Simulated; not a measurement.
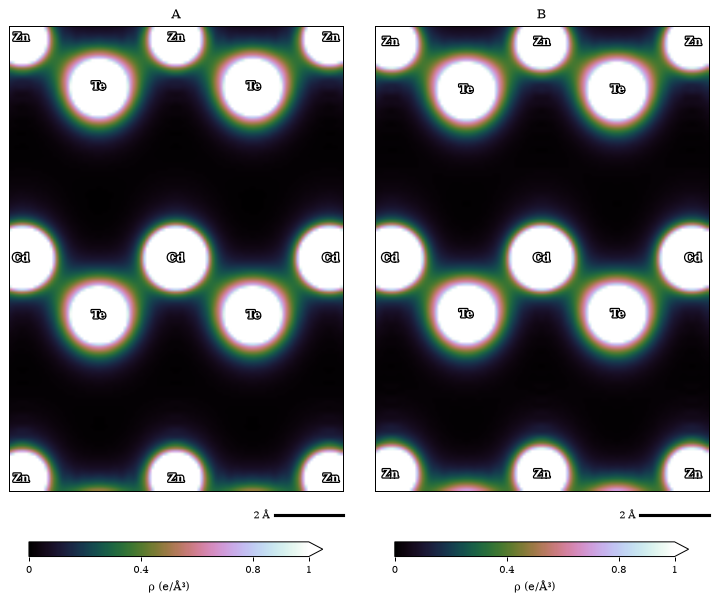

ZnCd₃Te₄. The valence charge density (pseudo) of two cells that differ in size, on the (100) plane of each (indices in the axes of the calculation cell), at one length scale and on one colour scale; one has 31.4 and the other 33.4 Å³ an atom.

Space group P-4m2; a structure generated by program, which may or may not match a known phase.

The calculation used DFT PBE, scalar-relativistic, plane waves, PAW.

Core electrons are frozen (PAW), and the valence fields are smoothed inside the atomic spheres.

The larger cell:

```xyz
8
Lattice="4.5469 0.0000 0.0000 0.0000 4.5469 0.0000 0.0000 0.0000 12.9432" Properties=species:S:1:pos:R:3 pbc="T T T"
Zn    0.0000    0.0000    0.0000
Cd    2.2734    2.2734    9.8256
Cd    0.0000    0.0000    6.4716
Cd    2.2734    2.2734    3.1176
Te    2.2734    0.0000    8.1488
Te    0.0000    2.2734    4.7944
Te    2.2734    0.0000    1.4326
Te    0.0000    2.2734   11.5106
```

The smaller cell: a = 4.448 Å, b = 4.448 Å, c = 12.690 Å, α = 90.00°, β = 90.00°, γ = 90.00°.

Which panel shows the smaller cell, and what does the compression change?

Answer. Panel B is the smaller cell, by 6 % in volume. From the larger cell to the smaller, Cd–Te goes from 2.83 to 2.77 Å, and the density at its midpoint from 0.34 to 0.37 e/Å³; Zn–Te goes from 2.69 to 2.63 Å, and the density at its midpoint from 0.38 to 0.42 e/Å³; the pressure goes from 1.2 to 4.3 GPa; the Kohn–Sham gap goes from 0.73 eV to 0.94 eV.

Of two timed runs behind this (PBE fixed-volume relaxation; inputs of 8 atoms), the shorter took 22 s of wall time and the longer 23 s, on 4 threads of Intel Xeon 6975P-C (Granite Rapids). Launch command: `dft run input.yaml --threads 4 --pin off --max-ram 8192MiB --backend cpu --events-out ev --progress --plain --runs-dir out`. The hosts were shared with other jobs. The program was a development build.
